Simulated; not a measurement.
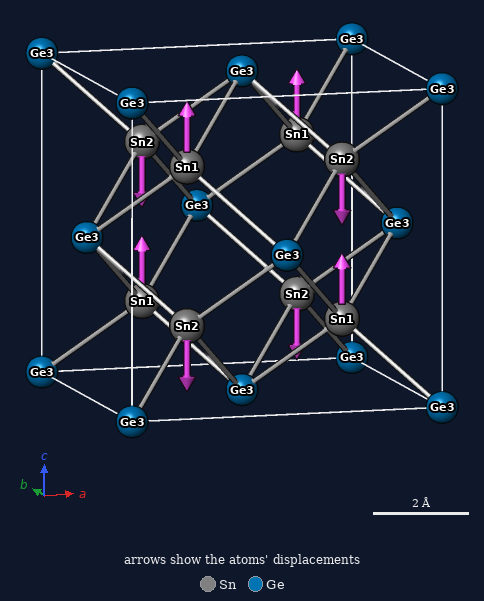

One vibrational mode of crystalline Sn₂Ge (a generated structure) at the zone centre. Displacements are drawn as pink arrows; their common scale and sign are arbitrary. Style: ball-and-stick. Shown: the conventional cell (4 times the calculation's cell), slightly off an axis. Lengths and directions refer to the drawn axes.

These are results of an electronic-structure code, DFT LDA, scalar-relativistic, plane waves, PAW, not measurements. Settings: plane-wave cutoff 420 eV; k-point mesh 12 × 12 × 12; occupations fermi dirac; smearing width 0.15 eV; no spin polarisation.

The frequencies depend somewhat on the k-mesh and the smearing.

> What mode is this, and where does it lie in the spectrum?

This is the T₂g mode (triply degenerate; one member of the set is drawn) at 91 cm⁻¹, the lowest optical level, Raman-active by symmetry. The Ge atoms stay at rest; atoms of one kind move against one another, with no net shift of their sublattice.

Time and hardware: the LDA phonon run behind this needed 2.1 min of wall time on one thread of Arm Neoverse V1, with a peak memory of 1.4 GiB. The host was shared, so the time is rough. The program was a development build.
